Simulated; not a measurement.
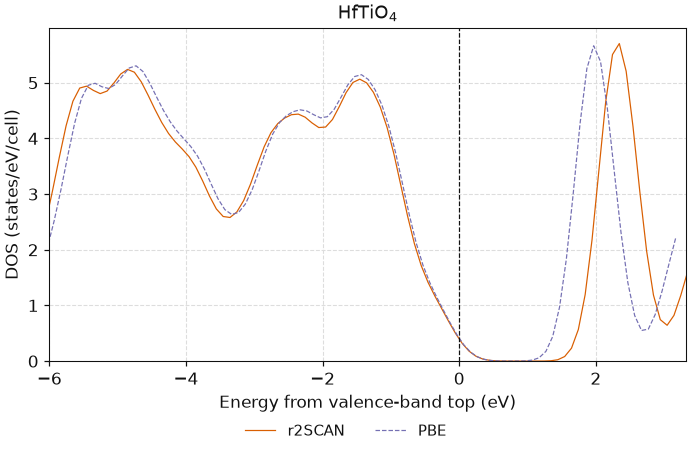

Total densities of states of HfTiO$_{4}$, space group R-3m, 6 atoms in the primitive cell, relaxed with r2SCAN (a = 3.509 Å, c = 16.876 Å (hexagonal axes)), by two methods on the same cell. The DOS curves are built from the levels of the k mesh with Gaussians 0.55 eV wide, which also blur the band edges; ripples of that width can come from the mesh. Each is counted from its own valence-band top.

What changes from one method to the other?

r2SCAN gives a gap of 1.89 eV and PBE gives a gap of 1.53 eV.

Settings. r2SCAN: built-in PAW set, no spin polarisation, no spin-orbit coupling, 8×8×8 k mesh, 500 eV cutoff, fixed occupations. PBE: built-in PAW set, no spin polarisation, no spin-orbit coupling, 8×8×8 k mesh, 420 eV cutoff, Fermi-Dirac smearing of 0.02 eV.

Gaps are the smallest over all k points computed. The cell is at 0 GPa in r2SCAN and 6 GPa in PBE. Spin-orbit coupling is left out, which matters for Hf. LDA, GGA and most meta-GGA functionals understate gaps. The cell was built by a generator and needn't be a form met in nature. r2SCAN: the PAW data sets were made with another functional.

Wall time of the runs with 6 atoms in the input: PBE band structure, 4.6 s; r2SCAN single point, 8.8 s. They ran on 2 threads of AMD EPYC 7R13 (Zen 3). The times give a sense of scale, and aren't a controlled comparison. The hosts were shared with other jobs. The program was a development build.
